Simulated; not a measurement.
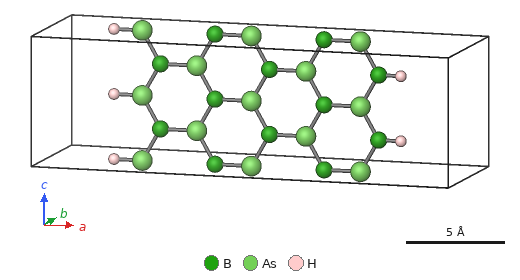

Starting structure of a wire of composition B₅As₅H₂. The picture is a ball-and-stick view of the 2 repeat of the cell, with the vacuum cut short, seen slightly off an axis.

Case: zigzag ribbon, 5 formula units a period, edges capped with H.

The calculation used DFT PBE, scalar-relativistic, plane waves, PAW.

Input file:
```yaml
crystal:
  lattice:
    - [24.4, 0.0, 0.0]
    - [0.0, 9.3, 0.0]
    - [0.0, 0.0, 3.3841621112]
  atoms:
    - { symbol: B, position: [0.2865541397, 0.5, 0.5] }
    - { symbol: B, position: [0.406667679, 0.5, 0.0] }
    - { symbol: B, position: [0.5267812183, 0.5, 0.5] }
    - { symbol: B, position: [0.6468947576, 0.5, 0.0] }
    - { symbol: B, position: [0.7670082969, 0.5, 0.5] }
    - { symbol: As, position: [0.2465162933, 0.5, 0.0] }
    - { symbol: As, position: [0.3666298326, 0.5, 0.5] }
    - { symbol: As, position: [0.4867433719, 0.5, 0.0] }
    - { symbol: As, position: [0.6068569112, 0.5, 0.5] }
    - { symbol: As, position: [0.7269704505, 0.5, 0.0] }
    - { symbol: H, position: [0.8157787887, 0.5, 0.5] }
    - { symbol: H, position: [0.1842212113, 0.5, 0.0] }
basis:
  ecutwfc: 420
kpoints:
  mp_grid: { grid: [1, 1, 16] }
hamiltonian:
  xc: pbe
scf:
  occupations: { method: gaussian, width: 0.05 }
output:
  forces: true
  stress: true
  eigenvalues: true
  populations: true
  write_density: true
  write_potential: true
  elf: true
  volumetric_format: npy
relax:
  adjacent_minimum: "off"
  f_tol: 0.02
  max_steps: 45
  cell: { fix: [a, b, alpha, beta, gamma], stress_tol: 0.03 }
```

Command:
```bash
dft run input.yaml --threads 4 --pin off --max-ram 11264MiB --backend cpu --events-out ev --progress --plain --runs-dir out
```

What does the optimiser find from here?

Answer. The largest move relative to the centre of the atoms is that of H12, 0.068 Å. By element the largest moves are H 0.068 Å, As 0.049 Å, B 0.018 Å. Along the periodic axis the drawn cell goes c 6.768 → 6.778 Å (+0.1 %). Some distances before and after: B1–As6 1.954 → 1.923 Å, As6–H12 1.520 → 1.501 Å, B1–As7 1.954 → 1.965 Å. Among the angles between lasting bonds that change: As6–B1–As6 120.0° → 123.5°, B1–As6–B1 120.0° → 123.5°. Over 3 accepted moves (4 points after the start) the energy falls by 35.7 meV per cell of the calculation. The largest force component goes from 0.93 to 0.004 eV/Å. The SCF was repeated once at an unchanged geometry on a basis and grid sized afresh for the cell, which shifted the energy by 0.2 meV per cell of the calculation at most.

History of the run:

| step | E − E(0), meV/atom | largest force component, eV/Å | note |
| --- | --- | --- | --- |
| 0 | 0.00 | 0.9347 |  |
| 1 | -2.70 | 0.2545 |  |
| 2 | -2.96 | 0.0314 |  |
| 3 | -2.96 | 0.0040 |  |
| 4 | -2.98 | 0.0040 | same geometry, new basis |

The structure at the end:

```
CELL_PARAMETERS angstrom
24.40000 0.00000 0.00000
0.00000 9.30000 0.00000
0.00000 0.00000 3.38901
ATOMIC_POSITIONS crystal
B 0.28580 0.50000 0.50000
B 0.40597 0.50000 0.00000
B 0.52609 0.50000 0.50000
B 0.64638 0.50000 0.00000
B 0.76657 0.50000 0.50000
As 0.24851 0.50000 0.00000
As 0.36636 0.50000 0.50000
As 0.48619 0.50000 0.00000
As 0.60633 0.50000 0.50000
As 0.72692 0.50000 0.00000
H 0.81550 0.50000 0.50000
H 0.18700 0.50000 0.00000
```

The end point in the same view:

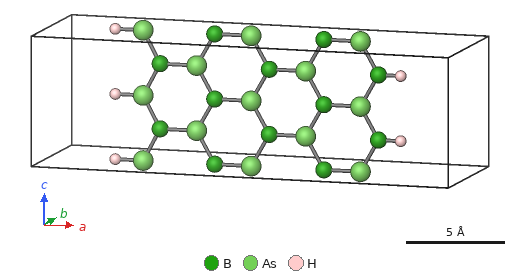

Timing: the PBE cell relaxation behind this (12 atoms in its input) took 52 s of wall time on 4 threads of Intel Xeon Platinum 8375C (Ice Lake), with a peak memory of 1.5 GiB. The host was shared, and the program was a development build.
